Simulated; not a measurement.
```cif
data_structure
_symmetry_space_group_name_H-M 'P 1'
_symmetry_Int_Tables_number 1
_cell_length_a 10.3970
_cell_length_b 6.0821
_cell_length_c 7.4130
_cell_angle_alpha 89.995
_cell_angle_beta 134.373
_cell_angle_gamma 89.991
_cell_volume 335.07
loop_
_atom_site_label
_atom_site_type_symbol
_atom_site_fract_x
_atom_site_fract_y
_atom_site_fract_z
_atom_site_occupancy
Al1 Al 0.93014 0.75012 0.02881 1
Al2 Al 0.43014 0.25012 0.02881 1
Al3 Al 0.93010 0.24994 0.02877 1
Al4 Al 0.43010 0.74994 0.02877 1
Al5 Al 0.67219 0.99995 0.01310 1
Al6 Al 0.17219 0.49995 0.01310 1
Al7 Al 0.63962 0.49990 0.90626 1
Al8 Al 0.13962 0.99990 0.90626 1
Al9 Al 0.54101 0.50002 0.46591 1
Al10 Al 0.04101 0.00002 0.46591 1
Al11 Al 0.58610 0.99998 0.51190 1
Al12 Al 0.08610 0.49998 0.51190 1
Al13 Al 0.85144 0.26122 0.51549 1
Al14 Al 0.35144 0.76122 0.51549 1
Al15 Al 0.85141 0.73877 0.51546 1
Al16 Al 0.35141 0.23877 0.51546 1
N1 N 0.61632 0.74565 0.38765 1
N2 N 0.11632 0.24565 0.38765 1
N3 N 0.61636 0.25438 0.38770 1
N4 N 0.11636 0.75438 0.38770 1
N5 N 0.77619 0.00008 0.88130 1
N6 N 0.27619 0.50008 0.88130 1
N7 N 0.51864 0.75476 0.88029 1
N8 N 0.01864 0.25476 0.88029 1
N9 N 0.51853 0.24512 0.88018 1
N10 N 0.01853 0.74512 0.88018 1
```

Space group Cm (the run itself found P1); a generated structure, not necessarily the stable one; computed without spin polarisation.

These are results of an electronic-structure code, DFT PBE, scalar-relativistic, plane waves, PAW, not measurements.

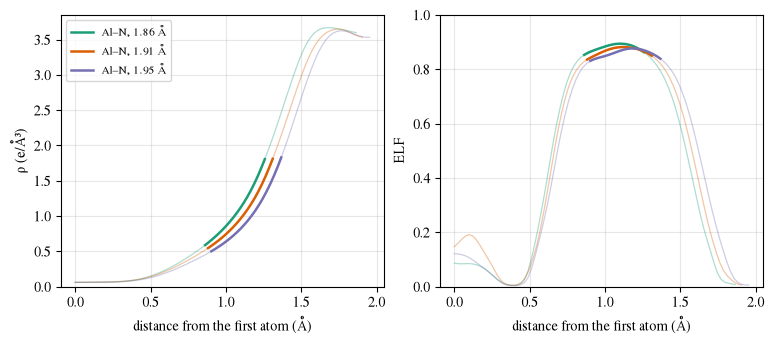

Al8N5. Valence charge density (pseudo) and electron localisation function along straight lines between neighbouring atoms. Thin, pale parts lie inside the atomic spheres.

The density is the valence pseudo-density of a PAW calculation; it isn't the true density close to the nuclei.

Question: Compare the contacts.

Answer: Al–N (1.86 Å): ρ at the midpoint is about 0.71 e/Å³; the ELF peaks at about 0.90 between the atoms.
Al–N (1.91 Å): ρ is about 0.66 e/Å³ halfway; the ELF peaks at about 0.90 between the atoms.
Al–N (1.95 Å): the density is about 0.6 e/Å³ at the midpoint; the ELF peaks at about 0.90 in the valence shell of N, 0.8 Å from its nucleus, and is about 0.85 at the midpoint.

The PBE single point behind this (13 atoms in its input) took 55 s of wall time on 4 threads of Intel Xeon at 2.5 GHz (Skylake/Cascade Lake), with a peak memory of 0.92 GiB. Launch command: `dft run input.yaml --threads 4 --pin off --max-ram 9216MiB --backend cpu --events-out ev --progress --plain --runs-dir out`. The host was shared, so the time is rough. The program was a development build.
